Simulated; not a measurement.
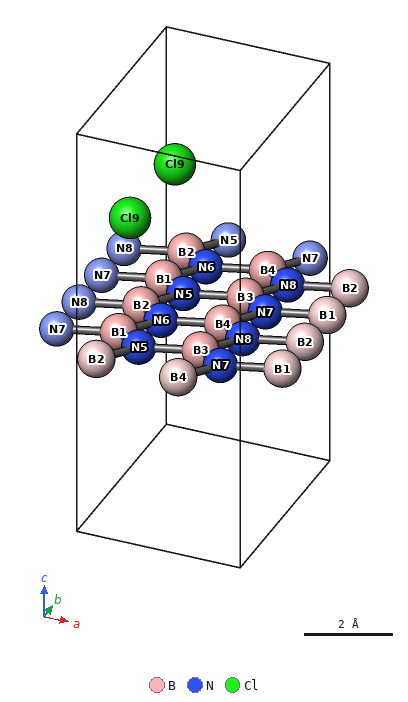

The starting structure (ball-and-stick view of the 1 × 2 repeat of the cell, with the vacuum cut short, seen slightly off an axis; neighbours outside the cell are drawn fainter; atoms are numbered from 1 in the order of the input). An atom can appear more than once, as a periodic image.

**Run report: B4N4Cl, geometry relaxation (part 1 of 3)**

B4N4Cl (slab, 9 atoms in the cell), computed with DFT PBE+D3(BJ), scalar-relativistic, plane waves, PAW, PAW set soft_1, spin-polarised.

The input holds or restrains some coordinates. Forces given for the steps count only the free coordinates. Figures and captions count atoms from 1; the log counts them from 0 in places.

## The program's output
```
Engine: dft, aarch64-unknown-linux-gnu
Pseudopotentials: kind: paw
Pseudopotential: B, paw, valence charge 3, recommended cutoff 420 eV (normal), [file]
Pseudopotential: N, paw, valence charge 5, recommended cutoff 420 eV (normal), [file]
Pseudopotential: Cl, paw, valence charge 7, recommended cutoff 420 eV (normal), [file]
Functional definition: PBE
  parameter kappa = 0.804
  parameter beta = 0.06672455060314922
  exchange = pbe_x(kappa = kappa, mu = beta*pi^2/3)
  correlation = pbe_c(beta = beta)
Crystal: 9 atoms, lattice volume = 337.784 Å³
Basis set: ecut = 420 eV, 6645 PW (Γ), exchange–correlation on 72×72×216 points (8 copies of the dense FFT grid, shifted against one another)
Bands: 29, of which v1, the nominal top of the filled ones, is band 20 counted from 1 (19 counted from 0)
Symmetry: 2 space group operations
k-points: 13 of 36 (time reversal used)
Non-local potential: B, projectors of the file, l = 0: 2, l = 1: 2, l = 2: 1
Non-local potential: N, projectors of the file, l = 0: 2, l = 1: 2, l = 2: 1
Non-local potential: Cl, projectors of the file, l = 0: 2, l = 1: 2, l = 2: 1
PAW form: soft (Blöchl's): semilocal exchange-correlation on the pseudo side does not see the compensation charge
PAW one-centre angular grid: B, 110 points (default); XC on 64 Gauss nodes
PAW one-centre angular grid: N, 110 points (default); XC on 64 Gauss nodes
PAW one-centre angular grid: Cl, 110 points (default); XC on 64 Gauss nodes
Initial density: superposition of atomic densities (neutral atoms: chi_scale 0, normalization atom)
Starting moments: Σ|m| = 1 μB on 1 of 9 sites
Initial wavefunctions: pseudopotential atomic-orbital guess
Functional: x = pbe(κ = 0.804, μ = 0.2195149727645171), c = pbe(β = 0.06672455060314922)
SCF iter   1: F=—  HF=-3255.646395 eV  |F-HF|=—  |Δ(HF+E_count)|=         —  Δρ=4.03e-2 (↑3.93e-2 ↓4.03e-2)  dr2=2.13e1  dr2_m=1.57e-1  M=1.000 μB ∫|m|=1.029 μB  β_m=0.30  ethr=3.10e-3  p=-0.000 e·Å  D=-2.32e-6 V/Å  ΔV_dip=0.00 eV  dr2_dipole=1.08e-2  V_vac-E_F(+/−)=8.20/8.20 eV  ⟨swp⟩=8.8  Hψ=4573  notcnv=0  defer=10
efield: sawtooth ramp at fractional position 0.8148 (placed from the atoms, in the widest stretch of the axis that holds none; the zero of the levels goes with the place), width 0.0400; the density the first Hamiltonian is built on has a dipole p = -0.000 e·Å; the dipole correction subtracts the counter field D = -2.32e-6 V/Å, which shifts the + side's vacuum level by +0.00 eV against the − side's; the planar-averaged density in the ramp window peaks in size at 2.3e-6 e/Å³
preconditioner: auto → Resta (q_TF=auto, 1.904 Å⁻¹)  ε∞=1.6  [insulator: Δε(μ)=0.360 eV  Ē_g=15.802 eV  σ=0.050 eV  W_gap=1.00  n_scr=50 (ndim 8)  ℏωp=12.6 eV  f_vac=0.642  D(μ)=0.00/eV (n_scr^D=0)  ε∞_Penn≈1.6  vacuum switching on, ρ_ref=1.8e-2 e/Å³]
spin=Collinear: Resta preconditioning applied to the charge; magnetization (m = ρ↑ − ρ↓) channel mixes plain (no charge-response kernel on spin).
SCF iter   2: F=—  HF=-3249.987841 eV  |F-HF|=—  |Δ(HF+E_count)|=    5.66e0  Δρ=1.98e-2 (↑1.82e-2 ↓1.98e-2)  dr2=3.94e0  dr2_m=1.04e-1  M=1.000 μB ∫|m|=1.019 μB  β_m=0.30  ethr=3.10e-3  p=0.032 e·Å  D=1.74e-2 V/Å  ΔV_dip=-0.27 eV  dr2_dipole=5.34e-2  V_vac-E_F(+/−)=7.71/7.98 eV  ⟨swp⟩=4.0  Hψ=2012  notcnv=0  defer=109  κ⁻¹=1.0e0(r=1)
SCF iter   3: F=—  HF=-3248.933263 eV  |F-HF|=—  |Δ(HF+E_count)|=    1.05e0  Δρ=1.19e-2 (↑1.02e-2 ↓1.19e-2)  dr2=8.69e-1  dr2_m=5.98e-2  M=1.000 μB ∫|m|=1.022 μB  β_m=0.30  ethr=3.10e-3  p=-0.105 e·Å  D=-5.61e-2 V/Å  ΔV_dip=0.87 eV  dr2_dipole=1.66e-2  V_vac-E_F(+/−)=7.41/6.54 eV  ⟨swp⟩=2.7  Hψ=1552  notcnv=0  defer=118  κ⁻¹=4.3e-2(r=2)
SCF iter   4: F=—  HF=-3248.728077 eV  |F-HF|=—  |Δ(HF+E_count)|=   2.05e-1  Δρ=5.06e-3 (↑4.44e-3 ↓5.06e-3)  dr2=9.39e-2  dr2_m=3.21e-2  M=1.000 μB ∫|m|=1.027 μB  β_m=1.00  ethr=2.23e-3  p=-0.225 e·Å  D=-1.21e-1 V/Å  ΔV_dip=1.87 eV  dr2_dipole=7.59e-4  V_vac-E_F(+/−)=7.37/5.50 eV  ⟨swp⟩=3.9  Hψ=1545  notcnv=0  defer=126  κ⁻¹=5.7e-3(r=3)
SCF iter   5: F=—  HF=-3248.754118 eV  |F-HF|=—  |Δ(HF+E_count)|=   2.60e-2  Δρ=1.77e-3 (↑1.22e-3 ↓1.77e-3)  dr2=1.31e-2  dr2_m=2.30e-3  M=1.000 μB ∫|m|=1.047 μB  β_m=0.30  ethr=2.41e-4  p=-0.227 e·Å  D=-1.22e-1 V/Å  ΔV_dip=1.89 eV  dr2_dipole=1.16e-3  V_vac-E_F(+/−)=7.25/5.36 eV  ⟨swp⟩=3.0  Hψ=1329  notcnv=0  defer=126  κ⁻¹=1.4e-3(r=4)
SCF iter   6: F=—  HF=-3248.756156 eV  |F-HF|=—  |Δ(HF+E_count)|=   2.04e-3  Δρ=8.91e-4 (↑8.91e-4 ↓8.05e-4)  dr2=4.11e-3  dr2_m=8.87e-4  M=1.000 μB ∫|m|=1.049 μB  β_m=1.00  ethr=3.35e-5  p=-0.246 e·Å  D=-1.32e-1 V/Å  ΔV_dip=2.04 eV  dr2_dipole=9.34e-5  V_vac-E_F(+/−)=7.32/5.28 eV  ⟨swp⟩=3.0  Hψ=1219  notcnv=0  defer=112  κ⁻¹=1.3e-4(r=5)
SCF iter   7: F=—  HF=-3248.757880 eV  |F-HF|=—  |Δ(HF+E_count)|=   1.72e-3  Δρ=3.11e-4 (↑2.33e-4 ↓3.11e-4)  dr2=6.40e-4  dr2_m=1.28e-4  M=1.000 μB ∫|m|=1.054 μB  β_m=0.30  ethr=1.05e-5  p=-0.243 e·Å  D=-1.30e-1 V/Å  ΔV_dip=2.02 eV  dr2_dipole=9.61e-5  V_vac-E_F(+/−)=7.31/5.29 eV  ⟨swp⟩=2.0  Hψ=1131  notcnv=0  defer=112  κ⁻¹=1.5e-5(r=6)
SCF iter   8: F=—  HF=-3248.758258 eV  |F-HF|=—  |Δ(HF+E_count)|=   3.78e-4  Δρ=1.33e-4 (↑1.33e-4 ↓1.31e-4)  dr2=1.85e-5  dr2_m=4.69e-5  M=1.000 μB ∫|m|=1.055 μB  β_m=1.00  ethr=1.64e-6  p=-0.247 e·Å  D=-1.32e-1 V/Å  ΔV_dip=2.05 eV  dr2_dipole=1.60e-7  V_vac-E_F(+/−)=7.32/5.27 eV  ⟨swp⟩=2.5  Hψ=1034  notcnv=0  defer=112  κ⁻¹=8.2e-7(r=7)
SCF iter   9: F=—  HF=-3248.758442 eV  |F-HF|=—  |Δ(HF+E_count)|=   1.84e-4  Δρ=4.54e-5 (↑4.54e-5 ↓4.32e-5)  dr2=6.49e-6  dr2_m=4.06e-6  M=1.000 μB ∫|m|=1.056 μB  β_m=0.30  ethr=4.01e-8  p=-0.248 e·Å  D=-1.33e-1 V/Å  ΔV_dip=2.06 eV  dr2_dipole=1.02e-6  V_vac-E_F(+/−)=7.32/5.27 eV  ⟨swp⟩=26.0  Hψ=9382  notcnv=0  κ⁻¹=1.5e-7(r=8)
SCF iter  10: F=—  HF=-3248.758566 eV  |F-HF|=—  |Δ(HF+E_count)|=   1.24e-4  Δρ=3.75e-5 (↑3.75e-5 ↓3.41e-5)  dr2=1.12e-6  dr2_m=3.48e-6  M=1.000 μB ∫|m|=1.057 μB  β_m=1.20  ethr=1.67e-8  p=-0.247 e·Å  D=-1.33e-1 V/Å  ΔV_dip=2.05 eV  dr2_dipole=6.21e-8  V_vac-E_F(+/−)=7.32/5.27 eV  ⟨swp⟩=14.1  Hψ=6573  notcnv=0
Mixer restart at iter 10: flushing history
spin-set hold released at iteration 10 (site moments contracting): the magnetisation degrees of freedom join the quasi-Newton model from the next iteration; the mixer history was flushed
SCF iter  11: F=—  HF=-3248.758622 eV  |F-HF|=—  |Δ(HF+E_count)|=   5.56e-5  Δρ=2.07e-5 (↑1.18e-5 ↓2.07e-5)  dr2=2.02e-6  dr2_m=4.38e-7  M=1.000 μB ∫|m|=1.057 μB  β_m=1.20  ethr=2.87e-9  p=-0.247 e·Å  D=-1.32e-1 V/Å  ΔV_dip=2.05 eV  dr2_dipole=1.86e-7  V_vac-E_F(+/−)=7.32/5.27 eV  ⟨swp⟩=14.0  Hψ=6641  notcnv=0  κ⁻¹=1.0e0(r=1)
density mixer auto → broyden: gapped, with many states about μ (density of states about μ 0.60 of a free-electron gas's, 50 screened modes)
SCF iter  12: F=—  HF=-3248.758648 eV  |F-HF|=—  |Δ(HF+E_count)|=   2.63e-5  Δρ=1.28e-5 (↑9.29e-6 ↓1.28e-5)  dr2=1.09e-6  dr2_m=9.07e-8  M=1.000 μB ∫|m|=1.057 μB  β_m=1.20  ethr=2.87e-9  p=-0.247 e·Å  D=-1.33e-1 V/Å  ΔV_dip=2.05 eV  dr2_dipole=6.29e-8  V_vac-E_F(+/−)=7.32/5.27 eV  ⟨swp⟩=12.7  Hψ=6030  notcnv=0  κ⁻¹=8.0e-2(r=2)
SCF iter  13: F=-3248.758696 eV  HF=-3248.758683 eV  |F-HF|=1.31e-5  |Δ(HF+E_count)|=   3.48e-5  Δρ=5.76e-6 (↑5.76e-6 ↓4.69e-6)  dr2=2.06e-7  dr2_m=6.81e-9  M=1.000 μB ∫|m|=1.057 μB  ethr=2.79e-9  p=-0.248 e·Å  D=-1.33e-1 V/Å  ΔV_dip=2.06 eV  dr2_dipole=7.18e-12  V_vac-E_F(+/−)=7.32/5.27 eV  ⟨swp⟩=13.8  Hψ=6403  notcnv=0
SCF 1 converged in 13 iterations: F = -3248.758696 eV  dr2 = 2.06e-7
  greatest PAW one-centre occupation: 0.920 electrons in one spin orbital (limit 2), on the Cl atom at site 8 (counted from 0), in its partial waves of l = 0
relax step   1: F+E_penalty+E_count = -3248.75869632 eV  Δ(F+E_penalty+E_count) = +0.000e0 eV  max|allowed force component| = 7.267e-1 eV/Å  Δτ_max = 0.0000 Å  (13 SCF iters, dr2 threshold 1.56e-5 eV, accepted)
Initial density: handed on by an earlier stage of this run
Starting moments: Σ|m| = 1 μB on 1 of 9 sites; this step starts from the density that it was given
Initial wavefunctions: those handed on with the density
iter 1 solved again at ethr=2.69e-4 eV; its pass at ethr=3.10e-3 eV (dr2=1.05e-1 eV) is discarded
```

Run time: the PBE+D3(BJ) relaxation behind this (9 atoms in its input) needed 2.4 min (wall time) on one thread of Arm Neoverse V1, with a peak memory of 0.59 GiB. The command was `dft run input.yaml --threads 1 --pin off --max-ram 3072MiB --backend cpu --events-out ev --progress --plain --runs-dir out`. The host was shared, so the time is rough. The program was a development build.
